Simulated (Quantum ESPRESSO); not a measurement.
```
Zn O
1.0
     2.68821    0.00000    0.00000
     0.00000    2.68821    0.00000
     0.00000    0.00000    2.68821
Zn O
1 1
Cartesian
  0.0000 0.0000 0.0000
  1.3441 1.3441 1.3441
```

Space group Pm-3m; a generated structure, not necessarily the stable one.

Computed with Kohn-Sham DFT of a periodic cell, PBE, SSSP 1.3 efficiency PBE (Quantum ESPRESSO 7.5).

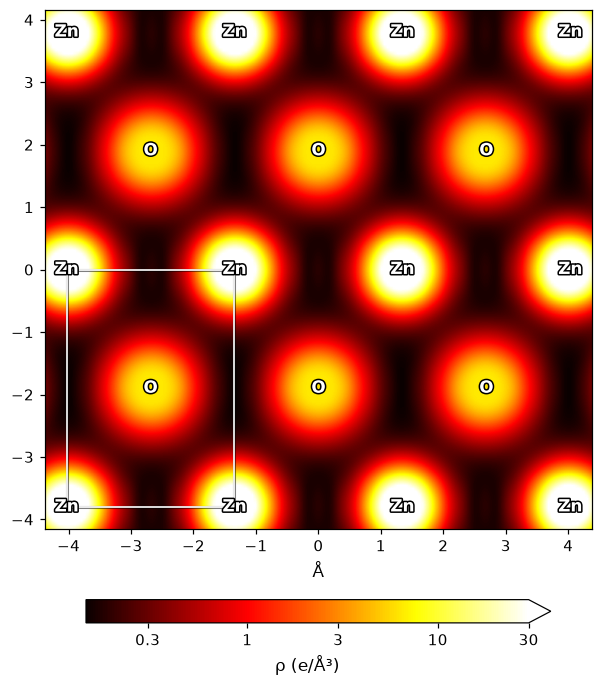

ZnO. Valence electron density on the (101) plane of the conventional cell.

### Interpret the plot.

- The section cuts through Zn and O sites.
- Zn–O (2.33 Å): the density is about 0.28 e/Å³ at the midpoint.
- Between the atoms the lowest density in this plane is 0.14 e/Å³.

Run time: the PBE single point behind this (2 atoms in its input) took 12 s of wall time on one thread of Arm Neoverse V2. The host was shared with other jobs.
